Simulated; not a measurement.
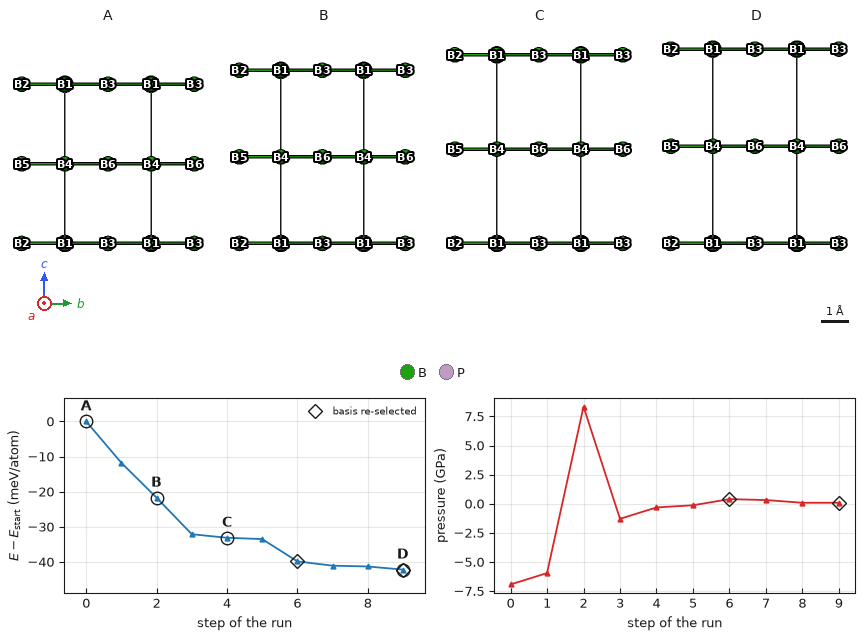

Frames of a relaxation of a crystal of B7P (a generated structure, set up in P6/mmm) (coarse preliminary run), marked on the history of the run. Style: ball-and-stick. Shown: the cell of the calculation, along the a axis.

These are results of DFT PBE, scalar-relativistic, plane waves, PAW, not measurements. Set-up: plane-wave cutoff 420 eV; k-point mesh 6 × 6 × 4; occupations gaussian; smearing width 0.1 eV; no spin polarisation; cell and atoms relaxed; force threshold 0.04 eV/Å; at most 70 steps.

**Describe the path.**

The atoms keep their places relative to the cell (all moves are under 0.005 Å). Cell: a = b 3.764 → 3.667 Å (−2.6 %), c 6.018 → 7.345 Å (+22.1 %). Volume +15.9 %. Near-neighbour distances that change, for instance: B–P 1.882 → 1.834 Å, B–B 1.882 → 1.834 Å. The space group stays P6/mmm (No. 191). The energy falls by 42.2 meV per atom in 7 accepted moves (9 points after the start). All forces vanish by symmetry, so only the cell relaxes. Pressure: −6.93 GPa at the start and 0.08 GPa at the end. At 2 points the geometry stayed and the basis and grid were re-selected for the new cell (energy shift of 6.3 meV per atom at most each time). Energy changes below include the shifts from bases selected anew. From step 0 to 2: volume +0.5 %, energy −21.7 meV per atom. From step 2 to 4: volume +11.8 %, energy −11.4 meV per atom. From step 4 to 9: volume +3.1 %, energy −9.1 meV per atom.

Run time: the PBE cell relaxation behind this (8 atoms in its input) needed 27 s of wall time on one thread of Arm Neoverse V1, with a peak memory of 0.34 GiB. The command was `dft run input.yaml --threads 1 --pin off --max-ram 2048MiB --backend cpu --events-out ev --progress --plain --runs-dir out`. The host was shared, and the program was a development build.
